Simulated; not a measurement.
## AlN (P6_3mc):V_N, thermodynamic levels from a 72-atom cell

Aim: at which Fermi levels does V_N in AlN (P6_3mc) change its charge? The model is a cell of 72 host atoms with 1 N taken out.

Main program and level: unnamed code; place-levels on r2SCAN runs: charge-transition levels and formation energies with image-charge correction and potential alignment at the atomic sites.

**1. Starting point**

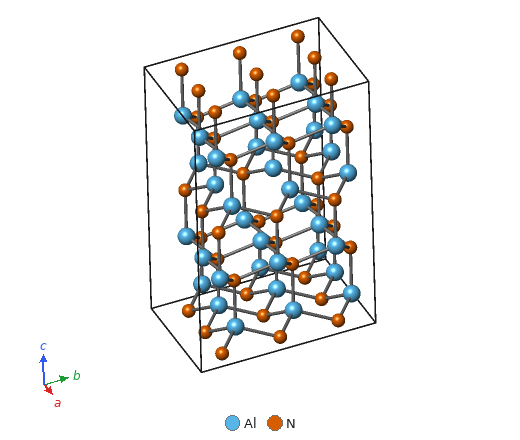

The starting structure, seen slightly off an axis (aluminium blue, nitrogen orange). Some periodic images of atoms are drawn too.

The cell holds 71 atoms: 36 Al and 35 N. Cell: a = 9.320 Å, b = 9.320 Å, c = 9.957 Å, α = 90.0°, β = 90.0°, γ = 120.0°. It derives from AlN (space group P6_3mc). Nearest the centre at fractional (0.556, 0.444, 0.440): Al26 at 1.89 Å, Al57 at 1.89 Å, Al34 at 1.89 Å, Al33 at 1.90 Å, N63 at 3.07 Å, N32 at 3.07 Å, N28 at 3.07 Å, N59 at 3.07 Å.

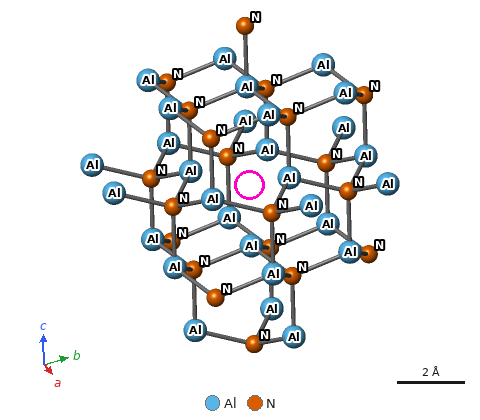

The atoms within 5 Å of the centre. A ring marks the centre wherever it is empty.

As a file:

```xyz
71
Lattice="9.3201 0.0000 0.0000 -4.6600 8.0714 0.0000 0.0000 0.0000 9.9571" Properties=species:S:1:pos:R:3 pbc="T T T"
Al    1.5533    0.8968    2.4853
Al    0.0000    1.7937    4.9746
N     1.5533    0.8968    4.3851
N     0.0000    1.7937    1.8958
Al    1.5533    0.8968    7.4639
Al    0.0000    1.7937    9.9532
N     1.5533    0.8968    9.3637
N     0.0000    1.7937    6.8744
Al    0.0000    3.5873    2.4853
Al   -1.5533    4.4841    4.9746
N     0.0000    3.5873    4.3851
N    -1.5533    4.4841    1.8958
Al    0.0000    3.5873    7.4639
Al   -1.5533    4.4841    9.9532
N     0.0000    3.5873    9.3637
N    -1.5533    4.4841    6.8744
Al   -1.5533    6.2778    2.4853
Al   -3.1067    7.1746    4.9746
N    -1.5533    6.2778    4.3851
N    -3.1067    7.1746    1.8958
Al   -1.5533    6.2778    7.4639
Al   -3.1067    7.1746    9.9532
N    -1.5533    6.2778    9.3637
N    -3.1067    7.1746    6.8744
Al    4.6600    0.8968    2.4853
Al    3.1067    1.7937    4.9746
N     4.6600    0.8968    4.3851
N     3.1067    1.7937    1.8958
Al    4.6600    0.8968    7.4639
Al    3.1067    1.7937    9.9532
N     4.6600    0.8968    9.3637
N     3.1067    1.7937    6.8744
Al    3.1067    3.5873    2.4853
Al    1.5533    4.4841    4.9746
N     1.5533    4.4841    1.8958
Al    3.1067    3.5873    7.4639
Al    1.5533    4.4841    9.9532
N     3.1067    3.5873    9.3637
N     1.5533    4.4841    6.8744
Al    1.5533    6.2778    2.4853
Al    0.0000    7.1746    4.9746
N     1.5533    6.2778    4.3851
N     0.0000    7.1746    1.8958
Al    1.5533    6.2778    7.4639
Al    0.0000    7.1746    9.9532
N     1.5533    6.2778    9.3637
N     0.0000    7.1746    6.8744
Al    7.7667    0.8968    2.4853
Al    6.2134    1.7937    4.9746
N     7.7667    0.8968    4.3851
N     6.2134    1.7937    1.8958
Al    7.7667    0.8968    7.4639
Al    6.2134    1.7937    9.9532
N     7.7667    0.8968    9.3637
N     6.2134    1.7937    6.8744
Al    6.2134    3.5873    2.4853
Al    4.6600    4.4841    4.9746
N     6.2134    3.5873    4.3851
N     4.6600    4.4841    1.8958
Al    6.2134    3.5873    7.4639
Al    4.6600    4.4841    9.9532
N     6.2134    3.5873    9.3637
N     4.6600    4.4841    6.8744
Al    4.6600    6.2778    2.4853
Al    3.1067    7.1746    4.9746
N     4.6600    6.2778    4.3851
N     3.1067    7.1746    1.8958
Al    4.6600    6.2778    7.4639
Al    3.1067    7.1746    9.9532
N     4.6600    6.2778    9.3637
N     3.1067    7.1746    6.8744
```

Screening for the image-charge correction: ε∞ = (4.48, 4.48, 4.71), ε0 = (8.13, 8.13, 9.66), from a response run on this crystal (DFPT, PBEsol) at that run's own cell.

The cell's shortest repeat is 9.3 Å.

**2. The runs of each charge state**

A transition level is the Fermi level at which two charge states cost the same, so each charge needs its own total energy, at its own relaxed structure.

Each atom starts 0.05 Å or so off its site in a random direction: a symmetric start keeps its symmetry, and would miss off-centre moves and Jahn–Teller distortions. Forces are taken at one point at (¼, ¼, ¼). The cell holds 1 electron more than the neutral one, with a uniform background that keeps it neutral on the whole.

The sampling was tested on the host first: at the k-points planned (1x1x1 shifted 0.25 0.25 0.25) its energy lies -0.014 eV an atom from the dense-mesh value, under the bound of 0.02 eV set for this test; that bounds the host's error, not the defect's.

One of the inputs; charge, spin and start change from state to state.

qm1.relax_smeared/input.yaml

```yaml
crystal:
  lattice:
    - [9.32008818, 9.0e-08, 0.0]
    - [-4.66004417, 8.07143309, 0.0]
    - [0.0, 0.0, 9.95712071]
  atoms:
    - { symbol: Al, position: [0.22222222, 0.11111111, 0.24960226] }
    - { symbol: Al, position: [0.11111111, 0.22222222, 0.49960226] }
    - { symbol: "N", position: [0.22222222, 0.11111111, 0.44039774] }
    - { symbol: "N", position: [0.11111111, 0.22222222, 0.19039774] }
    - { symbol: Al, position: [0.22222222, 0.11111111, 0.74960226] }
    - { symbol: Al, position: [0.11111111, 0.22222222, 0.99960226] }
    - { symbol: "N", position: [0.22222222, 0.11111111, 0.94039774] }
    - { symbol: "N", position: [0.11111111, 0.22222222, 0.69039774] }
    - { symbol: Al, position: [0.22222222, 0.44444444, 0.24960226] }
    - { symbol: Al, position: [0.11111111, 0.55555556, 0.49960226] }
    - { symbol: "N", position: [0.22222222, 0.44444444, 0.44039774] }
    - { symbol: "N", position: [0.11111111, 0.55555556, 0.19039774] }
    - { symbol: Al, position: [0.22222222, 0.44444444, 0.74960226] }
    - { symbol: Al, position: [0.11111111, 0.55555556, 0.99960226] }
    - { symbol: "N", position: [0.22222222, 0.44444444, 0.94039774] }
    - { symbol: "N", position: [0.11111111, 0.55555556, 0.69039774] }
    - { symbol: Al, position: [0.22222222, 0.77777778, 0.24960226] }
    - { symbol: Al, position: [0.11111111, 0.88888889, 0.49960226] }
    - { symbol: "N", position: [0.22222222, 0.77777778, 0.44039774] }
    - { symbol: "N", position: [0.11111111, 0.88888889, 0.19039774] }
    - { symbol: Al, position: [0.22222222, 0.77777778, 0.74960226] }
    - { symbol: Al, position: [0.11111111, 0.88888889, 0.99960226] }
    - { symbol: "N", position: [0.22222222, 0.77777778, 0.94039774] }
    - { symbol: "N", position: [0.11111111, 0.88888889, 0.69039774] }
    - { symbol: Al, position: [0.55555556, 0.11111111, 0.24960226] }
    - { symbol: Al, position: [0.44444444, 0.22222222, 0.49960226] }
    - { symbol: "N", position: [0.55555556, 0.11111111, 0.44039774] }
    - { symbol: "N", position: [0.44444444, 0.22222222, 0.19039774] }
    - { symbol: Al, position: [0.55555556, 0.11111111, 0.74960226] }
    - { symbol: Al, position: [0.44444444, 0.22222222, 0.99960226] }
    - { symbol: "N", position: [0.55555556, 0.11111111, 0.94039774] }
    - { symbol: "N", position: [0.44444444, 0.22222222, 0.69039774] }
    - { symbol: Al, position: [0.55555556, 0.44444444, 0.24960226] }
    - { symbol: Al, position: [0.44444444, 0.55555556, 0.49960226] }
    - { symbol: "N", position: [0.44444444, 0.55555556, 0.19039774] }
    - { symbol: Al, position: [0.55555556, 0.44444444, 0.74960226] }
    - { symbol: Al, position: [0.44444444, 0.55555556, 0.99960226] }
    - { symbol: "N", position: [0.55555556, 0.44444444, 0.94039774] }
    - { symbol: "N", position: [0.44444444, 0.55555556, 0.69039774] }
    - { symbol: Al, position: [0.55555556, 0.77777778, 0.24960226] }
    - { symbol: Al, position: [0.44444444, 0.88888889, 0.49960226] }
    - { symbol: "N", position: [0.55555556, 0.77777778, 0.44039774] }
    - { symbol: "N", position: [0.44444444, 0.88888889, 0.19039774] }
    - { symbol: Al, position: [0.55555556, 0.77777778, 0.74960226] }
    - { symbol: Al, position: [0.44444444, 0.88888889, 0.99960226] }
    - { symbol: "N", position: [0.55555556, 0.77777778, 0.94039774] }
    - { symbol: "N", position: [0.44444444, 0.88888889, 0.69039774] }
    - { symbol: Al, position: [0.88888889, 0.11111111, 0.24960226] }
    - { symbol: Al, position: [0.77777778, 0.22222222, 0.49960226] }
    - { symbol: "N", position: [0.88888889, 0.11111111, 0.44039774] }
    - { symbol: "N", position: [0.77777778, 0.22222222, 0.19039774] }
    - { symbol: Al, position: [0.88888889, 0.11111111, 0.74960226] }
    - { symbol: Al, position: [0.77777778, 0.22222222, 0.99960226] }
    - { symbol: "N", position: [0.88888889, 0.11111111, 0.94039774] }
    - { symbol: "N", position: [0.77777778, 0.22222222, 0.69039774] }
    - { symbol: Al, position: [0.88888889, 0.44444444, 0.24960226] }
    - { symbol: Al, position: [0.77777778, 0.55555556, 0.49960226] }
    - { symbol: "N", position: [0.88888889, 0.44444444, 0.44039774] }
    - { symbol: "N", position: [0.77777778, 0.55555556, 0.19039774] }
    - { symbol: Al, position: [0.88888889, 0.44444444, 0.74960226] }
    - { symbol: Al, position: [0.77777778, 0.55555556, 0.99960226] }
    - { symbol: "N", position: [0.88888889, 0.44444444, 0.94039774] }
    - { symbol: "N", position: [0.77777778, 0.55555556, 0.69039774] }
    - { symbol: Al, position: [0.88888889, 0.77777778, 0.24960226] }
    - { symbol: Al, position: [0.77777778, 0.88888889, 0.49960226] }
    - { symbol: "N", position: [0.88888889, 0.77777778, 0.44039774] }
    - { symbol: "N", position: [0.77777778, 0.88888889, 0.19039774] }
    - { symbol: Al, position: [0.88888889, 0.77777778, 0.74960226] }
    - { symbol: Al, position: [0.77777778, 0.88888889, 0.99960226] }
    - { symbol: "N", position: [0.88888889, 0.77777778, 0.94039774] }
    - { symbol: "N", position: [0.77777778, 0.88888889, 0.69039774] }
  host:
    repeats: [3, 3, 2]
    atoms:
      - { symbol: Al, position: [0.66666667, 0.33333333, 0.49920451] }
      - { symbol: Al, position: [0.33333333, 0.66666667, 0.99920451] }
      - { symbol: "N", position: [0.66666667, 0.33333333, 0.88079549] }
      - { symbol: "N", position: [0.33333333, 0.66666667, 0.38079549] }
total_charge: -1
basis:
  ecutwfc: 500
  xc_grid: 2
hamiltonian:
  xc: r2scan
kpoints:
  mp_grid: { grid: [1, 1, 1], shift: [0.25, 0.25, 0.25] }
scf:
  occupations: { method: fermi_dirac, width: 0.01 }
  max_iter: 60
output:
  forces: true
  charged_corrections:
    epsilon: [4.48, 4.48, 4.71]
    static_epsilon: [8.13, 8.13, 9.66]
    defect_position: [0.555556, 0.444444, 0.440398]
relax:
  f_tol: 0.02
  max_steps: 80
  random_displacement: { amplitude: 0.05, seed: 6716 }
checkpoint:
  write: "../qm1.relax_smeared.run"
  compress: false
  write_wavefunctions: true
  write_every: 100000
```

Run with:

```bash
$ dft run input.yaml --threads 4 --pin off --max-ram 7536MiB --backend cpu --events-out ev --progress --plain --runs-dir out
```

The relaxed structure is kept and the sampling changed to a 2×2×2 shifted mesh.

The run of this state that the levels use, under r2SCAN:

qm1.point/input.yaml

```yaml
crystal:
  checkpoint: "../qm1.relax_smeared.run"
  host: checkpoint
total_charge: -1
basis:
  ecutwfc: 500
  xc_grid: 2
hamiltonian:
  xc: r2scan
kpoints:
  mp_grid: { grid: [2, 2, 2], shift: [0.5, 0.5, 0.5] }
scf:
  occupations: { method: fermi_dirac, width: 0.01 }
  max_iter: 60
output:
  forces: true
  eigenvalues: true
  charged_corrections:
    epsilon: [4.48, 4.48, 4.71]
    static_epsilon: [8.13, 8.13, 9.66]
    defect_position: [0.555556, 0.444444, 0.440398]
  eigenstates: { localisation: true }
  populations: true
  band_densities: [{ bands: [v1, v1] }, { bands: [c1, c1] }]
  write_density: true
  write_potential: true
  volumetric_format: npy
  elf: true
checkpoint:
  read: "../qm1.relax_smeared.run"
  write: "../qm1.point.run"
  compress: false
  write_wavefunctions: false
  write_every: 100000
```

Relaxations under r2SCAN at one point at (¼, ¼, ¼); times on 4 threads of Arm Neoverse V1, shared host:

| charge | moment (μB) | occupations | outcome | steps | largest displacement against the far atoms (Å) | time |
| --- | --- | --- | --- | --- | --- | --- |
| −1 | 0 | fixed | not converged | - | - | 50 s |
| −1 | 0 | fermi-dirac | converged | 13 | 0.22 | 2.8 min |
| 0 | 1 | fixed | converged | 7 | 0.11 | 4 min |
| +1 | 0 | fixed | converged | 5 | 0.08 | 68 s |
| +2 | 1 | fixed | converged | 9 | 0.40 | 4.1 min |
| +3 | 0 | fixed | converged | 9 | 0.65 | 1.8 min |
| −1 | 2 | fixed | converged | 10 | 0.15 | 4.9 min |

Single points under r2SCAN at a 2×2×2 shifted mesh; times on 4 threads of Arm Neoverse V1, shared host:

| charge | moment (μB) | occupations | outcome | time |
| --- | --- | --- | --- | --- |
| −1 | 0 | fermi-dirac | converged | 79 s |
| 0 | 1 | fermi-dirac | converged | 3.3 min |
| +1 | 0 | fermi-dirac | converged | 73 s |
| +2 | 1 | fermi-dirac | converged | 2.9 min |
| +3 | 0 | fermi-dirac | converged | 75 s |
| −1 | 2 | fermi-dirac | converged | 3.1 min |

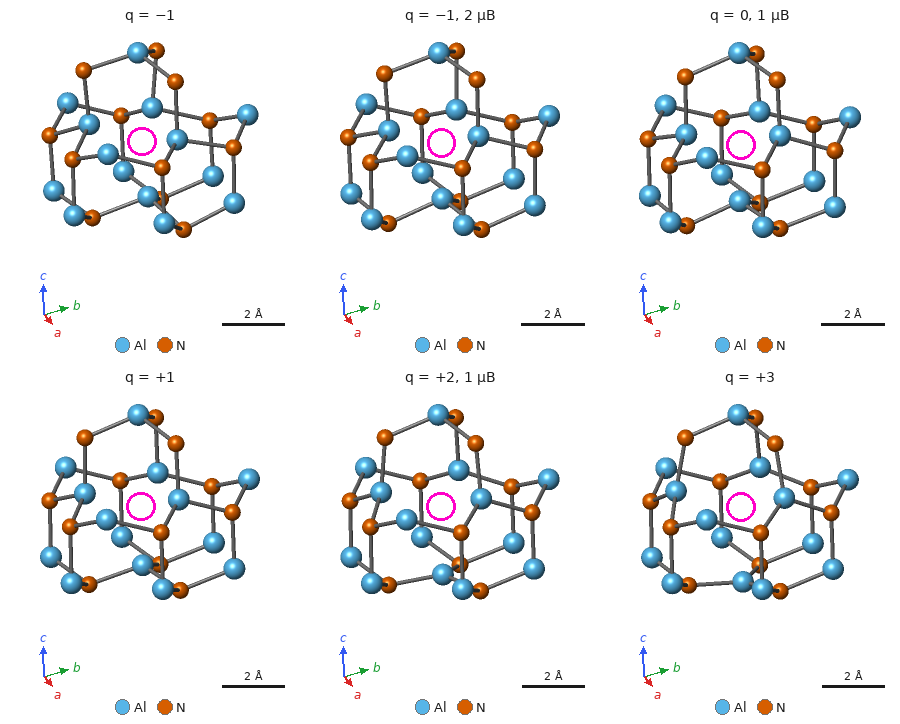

The structures near the centre after relaxation with r2SCAN, by charge. A ring marks the centre wherever it is empty.

Distances (Å) from the ideal centre to the nearest atoms after relaxation with r2SCAN:

| charge | moment (μB) | 1. | 2. | 3. | 4. | 5. | 6. |
| --- | --- | --- | --- | --- | --- | --- | --- |
| −1 | 0 | Al 1.76 | Al 1.79 | Al 1.85 | Al 1.87 | N 2.95 | N 3.01 |
| −1 | 2 | Al 1.76 | Al 1.78 | Al 1.79 | Al 1.86 | Al 3.02 | N 3.03 |
| 0 | 1 | Al 1.85 | Al 1.85 | Al 1.88 | Al 1.89 | N 3.00 | N 3.01 |
| +1 | 0 | Al 1.93 | Al 1.94 | Al 1.94 | Al 1.98 | N 3.05 | N 3.05 |
| +2 | 1 | Al 2.08 | Al 2.08 | Al 2.08 | Al 2.30 | N 3.07 | N 3.07 |
| +3 | 0 | Al 2.26 | Al 2.27 | Al 2.27 | Al 2.56 | N 3.08 | N 3.08 |

[end of part 1 of 2]

[Logs are printed without paths, hosts, clocks, repeated set-up lines and the standing remarks that a program may print on its own settings, such as how far it seeks lower states.]

[Hosts, paths, dates, database ids (printed as entryN), source tags and the programs' standing remarks are cut or masked in the printed files.]

[Where a table of states has a column of steps, it counts the stored structures, which are thinned; the runs took as many ionic steps or more.]

[A defect's name tells the site on which it was built; relaxed atoms can leave that site.]

[For some hosts the program warned that the k-mesh of the response run may be too coarse for force constants and the static dielectric constant; such warnings are not shown here.]
